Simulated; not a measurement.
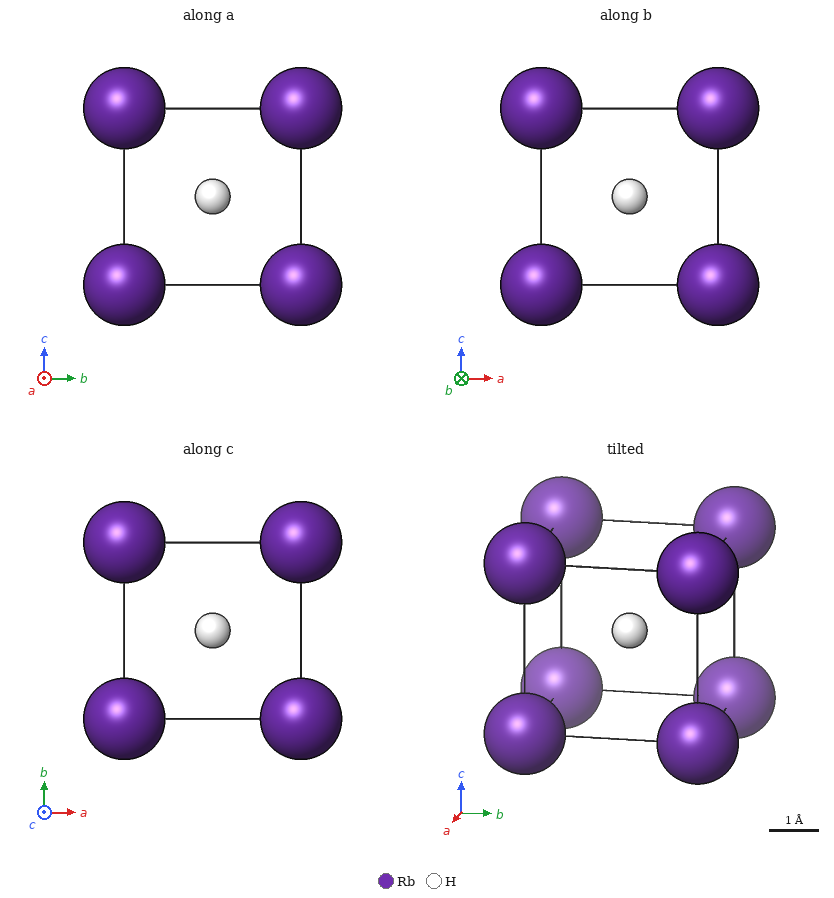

This spheres-only model is shown along the a axis, along the b axis, along the c axis and slightly off an axis. The frame is the conventional unit cell; atoms at its boundary are shown with their periodic copies.

Lattice parameters: a = 3.670 Å, b = 3.670 Å, c = 3.670 Å, α = 90.00°, β = 90.00°, γ = 90.00°.

Convert the drawing into a table of Wyckoff sites.

Answer. Space group Pm-3m (No. 221).
```json
{"atom": "Rb", "site": "1a", "x": "0.0000", "y": "0.0000", "z": "0.0000"}
{"atom": "H", "site": "1b", "x": "0.5000", "y": "0.5000", "z": "0.5000"}
```

Origin of the cell: a structure type filled with these elements by a generator (whether the compound takes this form wasn't checked). The cell was then strained or its atoms displaced on purpose. It went into a calculation with the program.

Run time: the run behind this (2 atoms in its input) took 4.7 s of wall time on one thread of Intel Xeon Platinum 8259CL (Skylake/Cascade Lake), with a peak memory of 0.3 GiB. The host was shared, so the time is rough. The program was a development build.
